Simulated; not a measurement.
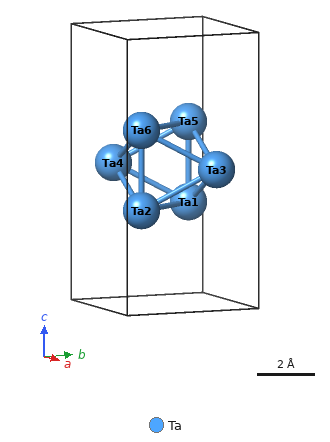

Fig. 1: The structure as given in the input (ball-and-stick view of the cell of the calculation, with the vacuum cut short, seen slightly off an axis; atoms are numbered from 1 in the order of the input). An atom can appear more than once, as a periodic image. Near neighbours in the periodic cell (some may lie outside the picture): Ta has 7 Ta at 2.87 to 3.03 Å; Ta has 10 Ta at 2.87 to 3.03 Å.

## Ta: single-point calculation (part 1 of 2)

System: Ta (slab, 6 atoms in the cell).
Method: DFT, PBEsol, all-electron LAPW, scalar-relativistic, no spin polarisation.

Figures and captions count atoms from 1; the log counts them from 0 in places.

### Input file
```yaml
crystal:
  lattice:
    - [4.9676408003, 0.0, 0.0]
    - [0.0, 5.0868250988, 0.0]
    - [0.0, 0.0, 18.8681]
  atoms:
    - { symbol: Ta, position: [0.333333333, 0.75, 0.4239968849] }
    - { symbol: Ta, position: [0.666666667, 0.25, 0.4239968849] }
    - { symbol: Ta, position: [0.833333333, 0.75, 0.5] }
    - { symbol: Ta, position: [0.166666667, 0.25, 0.5] }
    - { symbol: Ta, position: [0.333333333, 0.75, 0.5760031151] }
    - { symbol: Ta, position: [0.666666667, 0.25, 0.5760031151] }
kpoints:
  mp_grid: { grid: [8, 7, 1] }
scf:
  occupations: { method: fermi_dirac, width: 0.05 }
hamiltonian:
  xc: pbesol
  pseudopotentials: { kind: all_electron, lapw: { basis_error: 0.001 } }
output:
  forces: true
  stress: true
  eigenvalues: true
  populations: true
  dos: { projected: true, de: 0.2, e_range: [-14, 8] }
efield:
  axis: 3
  amplitude: 0
  dipole_correction: true
```

Launch command:
```bash
dft run input.yaml --threads 2 --pin off --max-ram 4096MiB --backend cpu --events-out ev --progress --plain --runs-dir out
```

### Log
```
Ta: projections on atomic orbitals take those of the free atom 1s2 2s2 2p6 3s2 3p6 3d10 4s2 4p6 4d10 4f14 5s2 5p6 5d3 6s2, of charge +0.00 (hamiltonian.pseudopotentials.projection_atoms)
LAPW: plane waves up to 8.258 Å⁻¹, error target 1.0e-3 eV per atom; small_component_spin mean_spin; Ta in spheres of 1.434 Å, 37 of its electrons in bands, Dirac shells [] (how accurate: hamiltonian.pseudopotentials.lapw.basis_error, Limitations)
Engine: dft, x86_64-unknown-linux-gnu
Pseudopotentials: kind: all_electron
Pseudopotential: Ta, LAPW, valence charge 37, lapw/all_electron/scalar/gaussian/Ta, Koelling and Harmon's equation, gaussian nucleus
Functional definition: PBEsol
  exchange = pbesol_x
  correlation = pbesol_c
Crystal: 6 atoms, lattice volume = 476.788 Å³
Basis set: ecut = 259.82522726613365 eV, 4569 PW (Γ), exchange–correlation at level 2
Bands: 134, of which v1, the nominal top of the filled ones, is band 111 counted from 1 (110 counted from 0)
Symmetry: 4 space group operations
k-points: 20 of 56
Non-local potential: Ta, projectors of the file, none
Initial density: superposition of atomic densities (neutral atoms: chi_scale 0, normalization atom)
Initial wavefunctions: plane waves of lowest kinetic energy (no species holds an atomic orbital)
Functional: x = pbesol(κ = 0.804, μ = 0.12345679012345678), c = pbesol(β = 0.046)
iter 1 solved again at ethr=1.46e-2 eV; its pass at ethr=1.00e-1 eV (dr2=3.24e1 eV) is discarded
SCF iter   1: F=—  HF=-2546656.386468 eV  |F-HF|=—  |Δ(HF+E_count)|=         —  Δρ=3.11e-2  dr2=3.24e1  ethr=1.46e-2  p=0.000 e·Å  D=3.06e-14 V/Å  ΔV_dip=-0.00 eV  dr2_dipole=1.74e-25  V_vac-E_F(+/−)=6.46/6.46 eV  ⟨swp⟩=2.0  Hψ=16646  notcnv=0
efield: sawtooth ramp at fractional position 0.9500 (placed from the atoms, in the widest stretch of the axis that holds none; the zero of the levels goes with the place), width 0.1000; the density the first Hamiltonian is built on has a dipole p = 0.000 e·Å; the dipole correction subtracts the counter field D = 9.01e-14 V/Å, which shifts the + side's vacuum level by -0.00 eV against the − side's; the planar-averaged density in the ramp window peaks in size at 8.6e-7 e/Å³
preconditioner: auto → LDOS  [metal: Δε(μ)=0.041 eV  Ē_g=22.438 eV  σ=0.050 eV  W_gap=0.20  n_scr=102 (ndim 8)  ℏωp=20.8 eV  f_vac=0.671  D(μ)=5.39/eV (n_scr^D=28)  β→1.0]
SCF iter   2: F=—  HF=-2546659.591638 eV  |F-HF|=—  |Δ(HF+E_count)|=    3.21e0  Δρ=4.43e-2  dr2=8.21e1  ethr=1.46e-2  p=0.000 e·Å  D=7.71e-9 V/Å  ΔV_dip=-0.00 eV  dr2_dipole=1.66e-13  V_vac-E_F(+/−)=1.36/1.36 eV  ⟨swp⟩=3.0  Hψ=8577  notcnv=0  recentre
SCF iter   3: F=—  HF=-2546650.783392 eV  |F-HF|=—  |Δ(HF+E_count)|=    8.81e0  Δρ=1.09e-2  dr2=4.41e0  ethr=1.46e-2  p=-0.000 e·Å  D=-9.00e-10 V/Å  ΔV_dip=0.00 eV  dr2_dipole=1.21e-16  V_vac-E_F(+/−)=4.84/4.84 eV  ⟨swp⟩=3.0  Hψ=8441  notcnv=0
iter 4 solved again at ethr=1.19e-5 eV; its pass at ethr=1.98e-3 eV (dr2=2.64e-2 eV) is discarded
SCF iter   4: F=—  HF=-2546650.157658 eV  |F-HF|=—  |Δ(HF+E_count)|=   6.26e-1  Δρ=1.99e-3  dr2=2.64e-2  ethr=1.19e-5  p=-0.000 e·Å  D=-1.25e-9 V/Å  ΔV_dip=0.00 eV  dr2_dipole=1.05e-16  V_vac-E_F(+/−)=3.95/3.95 eV  ⟨swp⟩=3.0  Hψ=14062  notcnv=0
SCF iter   5: F=—  HF=-2546650.162893 eV  |F-HF|=—  |Δ(HF+E_count)|=         —  Δρ=8.08e-4  dr2=5.77e-3  ethr=1.19e-5  p=-0.000 e·Å  D=-4.89e-10 V/Å  ΔV_dip=0.00 eV  dr2_dipole=1.19e-18  V_vac-E_F(+/−)=3.88/3.88 eV  ⟨swp⟩=3.0  Hψ=8219  notcnv=0
the basis was enlarged: its passes take 2.1 MiB over the memory plan, 2 of 2 planned eigensolver slots
SCF iter   6: F=—  HF=-2546650.158698 eV  |F-HF|=—  |Δ(HF+E_count)|=   4.19e-3  Δρ=3.28e-4  dr2=1.53e-3  ethr=2.60e-6  p=-0.000 e·Å  D=-2.49e-10 V/Å  ΔV_dip=0.00 eV  dr2_dipole=2.38e-18  V_vac-E_F(+/−)=3.83/3.83 eV  ⟨swp⟩=3.0  Hψ=8125  notcnv=0
SCF iter   7: F=—  HF=-2546650.158275 eV  |F-HF|=—  |Δ(HF+E_count)|=   4.23e-4  Δρ=1.78e-4  dr2=9.49e-4  ethr=6.91e-7  p=-0.000 e·Å  D=-1.31e-10 V/Å  ΔV_dip=0.00 eV  dr2_dipole=5.56e-19  V_vac-E_F(+/−)=3.80/3.80 eV  ⟨swp⟩=3.0  Hψ=8258  notcnv=0
SCF iter   8: F=—  HF=-2546650.158312 eV  |F-HF|=—  |Δ(HF+E_count)|=   3.66e-5  Δρ=7.72e-5  dr2=1.96e-4  ethr=4.28e-7  p=-0.000 e·Å  D=-7.89e-11 V/Å  ΔV_dip=0.00 eV  dr2_dipole=1.06e-20  V_vac-E_F(+/−)=3.78/3.78 eV  ⟨swp⟩=3.0  Hψ=8096  notcnv=0
SCF iter   9: F=—  HF=-2546650.158312 eV  |F-HF|=—  |Δ(HF+E_count)|=   5.06e-7  Δρ=2.70e-5  dr2=2.91e-5  ethr=8.83e-8  p=-0.000 e·Å  D=-4.09e-11 V/Å  ΔV_dip=0.00 eV  dr2_dipole=2.49e-20  V_vac-E_F(+/−)=3.77/3.77 eV  ⟨swp⟩=3.0  Hψ=8168  notcnv=0
SCF iter  10: F=—  HF=-2546650.158315 eV  |F-HF|=—  |Δ(HF+E_count)|=   3.14e-6  Δρ=1.15e-5  dr2=3.36e-6  ethr=1.31e-8  p=-0.000 e·Å  D=-1.10e-11 V/Å  ΔV_dip=0.00 eV  dr2_dipole=4.01e-20  V_vac-E_F(+/−)=3.76/3.76 eV  ⟨swp⟩=3.0  Hψ=8346  notcnv=0
SCF iter  11: F=—  HF=-2546650.158316 eV  |F-HF|=—  |Δ(HF+E_count)|=   9.79e-7  Δρ=3.55e-6  dr2=8.24e-8  ethr=1.51e-9  p=-0.000 e·Å  D=-2.53e-12 V/Å  ΔV_dip=0.00 eV  dr2_dipole=1.15e-22  V_vac-E_F(+/−)=3.76/3.76 eV  ⟨swp⟩=3.0  Hψ=8345  notcnv=0
SCF iter  12: F=-2546650.158316 eV  HF=-2546650.158317 eV  |F-HF|=3.12e-8  |Δ(HF+E_count)|=   2.84e-8  Δρ=1.62e-6  dr2=1.81e-8  ethr=3.71e-11  p=-0.000 e·Å  D=-1.54e-12 V/Å  ΔV_dip=0.00 eV  dr2_dipole=2.14e-21  V_vac-E_F(+/−)=3.76/3.76 eV  ⟨swp⟩=3.0  Hψ=8243  notcnv=0
SCF 1 converged in 12 iterations: F = -2546650.158316 eV  dr2 = 1.81e-8
```

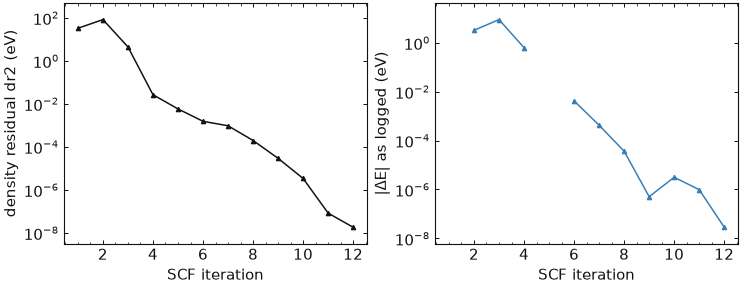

Fig. 2: Convergence of the self-consistent field: density residual dr2 and size of the energy change against the SCF iteration. The residual comes down, with one marked jump up, by a factor of about 2.5, at step 2.

```
SCF converged after 12 iterations
Free energy (F): -2546650.158316 eV
Harris-Foulkes:  -2546650.158317 eV  (|F-HF|=3.12e-8)
Internal energy: -2546650.077651 eV  (E = F + TS)
E sigma→0 (E₀):  -2546650.117984 eV
Entropy (-TS):   -0.080665 eV (-13.444 meV/atom)
Fermi energy:    2.925756 eV
Dipole field:    D = -0.000000 V/Å  (p = -0.000000 e·Å, saw-weighted, corrected)
Work function:   Φ+ = 3.7612 eV   Φ− = 3.7612 eV
Levels:          The Fermi level and band energies are counted from a zero that moves with the ramp; work functions are not
--- Per-component energies (eV) ---
  E_band       = -16118.692706
  E_kinetic    = 2842461.876401
  E_xc         = -50961.296064
  E_efield     = 0.000000  (sawtooth field / dipole correction)
  E_electrostatic = -5338150.657988  (all electrons and nuclei)
  E_smearing   = -0.080665  (= −TS)
  E_closure    = 0.000000  (closes the sum)
  E_atoms      = -2546597.457036  (free atoms, spherical and without spin; not in F)
  Σ components = -2546650.158316   (vs F -2546650.158316, Δ=0.00e0)
  Basis errors (estimates in eV, not in F): energy 3.9e-4 per atom: plane waves 3.5e-4 (2.1e-4 summed), levels above the bands 1.1e-46, relativity 6.2e-8, radial functions 4.4e-5, core shells 1.2e-6; eigenvalues (radial functions only) 4.8e-7; not estimated: angular momenta, meshes, grids; target (lapw.basis_error) 1.0e-3; muffin-tin radii Ta 1.434 Å
--- Forces (eV/Å), atoms counted from 1 ---
  atom   1  Ta     0.12808683     0.00000000     2.47798566
  atom   2  Ta    -0.12808683     0.00000000     2.47798566
  atom   3  Ta    -0.78523175    -0.00000000     0.00000000
  atom   4  Ta     0.78523175     0.00000000     0.00000000
  atom   5  Ta     0.12808683    -0.00000000    -2.47798566
  atom   6  Ta    -0.12808683    -0.00000000    -2.47798566
  max |Σ_I F_I| component: 7.78e-11 eV/Å
--- Stress (GPa, compression-positive) ---
       -6.028104       0.000000      -0.000000
        0.000000      -5.051704      -0.000000
       -0.000000      -0.000000      -4.775175
  P = ⅓ Tr σ = -5.2850 GPa (-52.850 kbar)
--- Band table (eV; the first three rows and the last of 20) ---
  k-point 0: bands = ["-213.8961", "-213.8961", "-213.8961", "-213.8961", "-213.8849", "-213.8849", "-213.8849", "-213.8849", "-213.8780", "-213.8780", "-213.8780", "-213.8780", "-213.8361", "-213.8361", "-213.8361", "-213.8361", "-213.8327", "-213.8327", "-213.8327", "-213.8327", "-213.5211", "-213.5211", "-213.5132", "-213.5132", "-213.5047", "-213.5047", "-213.4866", "-213.4866", "-213.4801", "-213.4801", "-65.0651", "-65.0360", "-65.0349", "-65.0119", "-64.6964", "-64.6787", "-31.8534", "-31.7985", "-31.7777", "-31.7739", "-31.6884", "-31.5856", "-31.5221", "-31.5060", "-31.4394", "-31.3963", "-31.3877", "-31.2865", "-31.2069", "-31.1493", "-31.1442", "-30.9940", "-30.9577", "-30.8572", "-16.9587", "-16.9584", "-16.9517", "-16.9483", "-16.9472", "-16.9466", "-16.9445", "-16.9402", "-16.9384", "-16.9361", "-16.9351", "-16.9349", "-16.9336", "-16.9332", "-16.9326", "-16.9316", "-16.9316", "-16.9268", "-16.9264", "-16.9232", "-16.8835", "-16.8824", "-16.8823", "-16.8810", "-16.8666", "-16.8659", "-16.8646", "-16.8632", "-16.5901", "-16.5880", "-16.5797", "-16.5796", "-16.5707", "-16.5623", "-16.5613", "-16.5520", "-16.5497", "-16.5459", "-16.5459", "-16.5448", "-16.5392", "-16.5360", "-3.7815", "-0.7487", "-0.4957", "0.0559", "0.4604", "0.5738", "1.3468", "1.3515", "1.3841", "1.6780", "2.0137", "2.5408", "2.6153", "2.8610", "3.1421", "3.1592", "3.4161", "3.4372", "3.6690", "3.6787", "3.9736", "4.4312", "4.4379", "4.6457", "4.9129", "5.3712", "5.4632", "5.6296", "5.7381", "5.8696", "6.0830", "6.2156", "6.8023", "6.8404", "7.6091", "7.9524", "8.2613", "8.2876"]
  k-point 1: bands = ["-213.8961", "-213.8961", "-213.8961", "-213.8961", "-213.8849", "-213.8849", "-213.8849", "-213.8849", "-213.8780", "-213.8780", "-213.8780", "-213.8780", "-213.8361", "-213.8361", "-213.8361", "-213.8361", "-213.8327", "-213.8327", "-213.8327", "-213.8327", "-213.5211", "-213.5211", "-213.5132", "-213.5132", "-213.5047", "-213.5047", "-213.4866", "-213.4866", "-213.4801", "-213.4801", "-65.0635", "-65.0373", "-65.0337", "-65.0131", "-64.6957", "-64.6797", "-31.8498", "-31.8051", "-31.7923", "-31.7557", "-31.6916", "-31.5951", "-31.5237", "-31.5032", "-31.4302", "-31.3863", "-31.3810", "-31.3124", "-31.1943", "-31.1450", "-31.1242", "-31.0270", "-30.9467", "-30.8615", "-16.9584", "-16.9581", "-16.9521", "-16.9494", "-16.9466", "-16.9465", "-16.9442", "-16.9399", "-16.9386", "-16.9365", "-16.9356", "-16.9345", "-16.9335", "-16.9334", "-16.9327", "-16.9315", "-16.9310", "-16.9279", "-16.9254", "-16.9232", "-16.8831", "-16.8818", "-16.8809", "-16.8798", "-16.8676", "-16.8668", "-16.8653", "-16.8639", "-16.5898", "-16.5877", "-16.5810", "-16.5802", "-16.5690", "-16.5616", "-16.5606", "-16.5524", "-16.5505", "-16.5474", "-16.5458", "-16.5443", "-16.5391", "-16.5362", "-3.6068", "-0.6508", "-0.5723", "-0.1077", "0.5766", "0.6410", "1.1852", "1.4309", "1.4574", "1.7181", "2.0154", "2.0402", "2.7093", "2.8441", "2.9389", "3.2099", "3.2321", "3.2713", "3.4938", "3.9568", "4.0663", "4.3983", "4.4187", "4.8055", "4.9648", "5.3889", "5.4646", "5.6918", "5.8427", "6.0688", "6.0915", "6.2162", "6.8142", "6.9412", "7.2143", "7.7754", "8.3141", "8.4593"]
```

Timing: the run behind this (6 atoms in its input) took 3.3 min of wall time on 2 threads of Intel Xeon 6975P-C (Granite Rapids), with a peak memory of 1.7 GiB. The host was shared, and the program was a development build.
